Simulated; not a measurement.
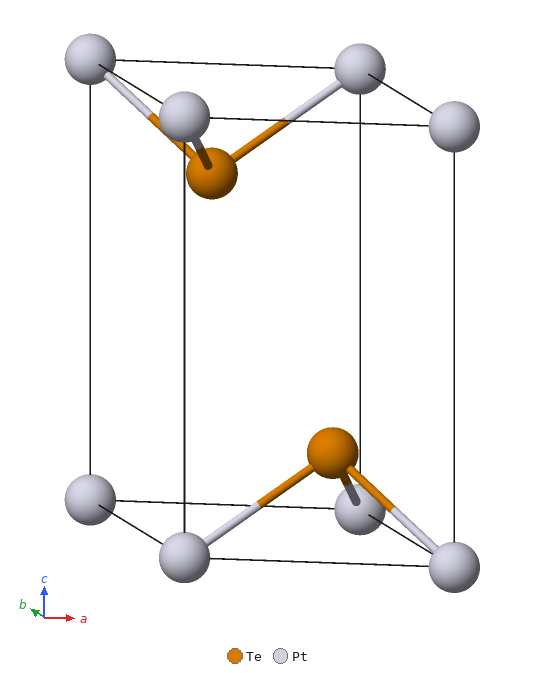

Ball-and-stick drawing of the structure, looking slightly off an axis. The edges of the unit cell are marked. Cell: a = 4.03 Å, b = 4.03 Å, c = 6.66 Å, α = 90.00°, β = 89.83°, γ = 120.01°.

The structure was taken from a random cell made by a generator, so it need not be a real form of the compound. Earlier steps of the study may have refined or changed the cell and positions. The program was used for an electronic-structure calculation on it.

**Characterise what is shown.**

Chemical formula Te$_{2}$Pt. Strictly the space group is C2/m (No. 12, within 0.01 Å). It is a distorted form of a primitive hexagonal structure, space group P-3m1 (No. 164) within 0.25 Å: cadmium iodide (CdI₂, 1T) type. Content of the cell: 2 Te, 1 Pt (Z = 1). Around each Te lie three Pt in a trigonal pyramidal arrangement at about 2.7 Å. Each Pt atom is coordinated by six Te in a distorted octahedral arrangement at about 2.7 Å. The contacts within bonding distance build Te2Pt layers parallel to (001).

Method used: DFT r2SCAN, scalar-relativistic, plane waves, PAW. It ran with plane-wave cutoff 500 eV, k-points about 0.18 Å⁻¹ apart, Gaussian smearing of 0.01 eV, no spin polarisation.

**Is the electronic structure metallic or gapped?**

A semiconductor at this level, with a gap of 0.18 eV, indirect.

**State the Bader charges by element.**

Te +0.19 e; Pt -0.39 e.

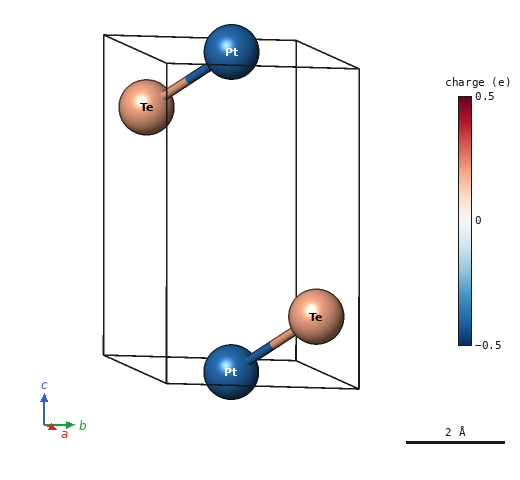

The atoms coloured by those charges. The run's cell of 3 atoms is drawn, so axes and origin can differ from the first picture.

**Has the structure come to rest?**

No. The largest force is 0.10 eV/Å, on Te. The pressure is -1.6 GPa, so the cell would contract.

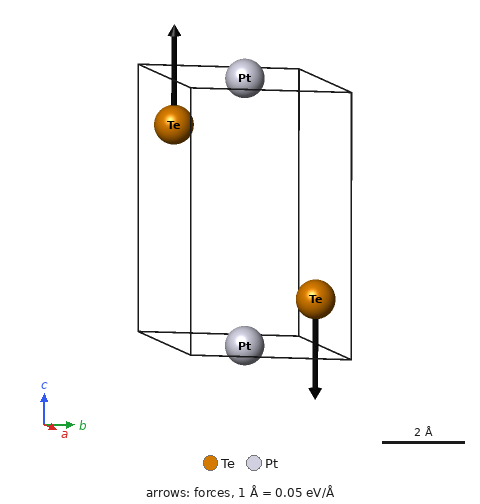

The forces as arrows. The run's cell of 3 atoms is drawn, so axes and origin can differ from the first picture.

Time and hardware: the r2SCAN single point behind this (3 atoms in its input) took 80 s of wall time on one thread of Intel Xeon 6975P-C (Granite Rapids), with a peak memory of 1.2 GiB. Command: `dft run input.yaml --threads 1 --pin off --max-ram 2560MiB --backend cpu --events-out ev --progress --plain --runs-dir out`. The host was shared, and the program was a development build.
